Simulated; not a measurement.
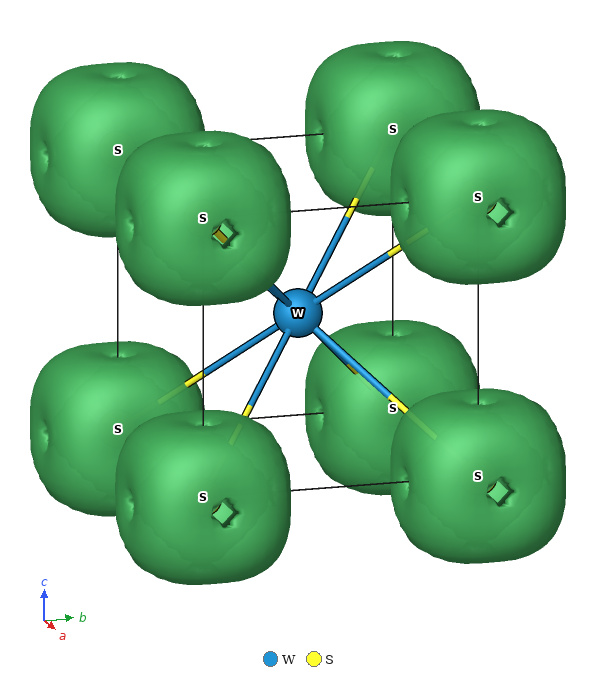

WS. Isosurface of the ELF at 0.75 (green), seen slightly off an axis. Core shells and regions of very low density are left out. Sticks mark near contacts.

Space group Pm-3m; a generated structure, not necessarily the stable one; computed pressure about 14 GPa in this cell.

Theory: Kohn-Sham DFT of a periodic cell, BLYP, built-in PAW.

Core electrons are frozen (PAW), and the valence fields are smoothed inside the atomic spheres.

**Describe the localisation domains.**

At this value the surface marks out one region wrapped around S (its valence shell), counted in one cell of 2 atoms. Any copies at cell faces, edges or corners count once. Profiles from the grid: W–S (2.60 Å): the ELF peaks at about 0.85 in the valence shell of S, 0.8 Å from its nucleus, and is about 0.35 at the midpoint.

**Metal or insulator at this level of theory?**

It has no gap at the Fermi level in this calculation; for some compounds with open d or f shells that is a failure of the functional, or of the magnetic order tried, and not a property.

The run behind this (2 atoms in its input) took 0.89 s of wall time on 2 threads of Arm Neoverse V1, with a peak memory of 0.27 GiB. Launch command: `dft run input.yaml --threads 2 --pin off --max-ram 5632MiB --backend cpu --events-out ev --progress --plain --runs-dir out`. The host was shared, and the program was a development build.
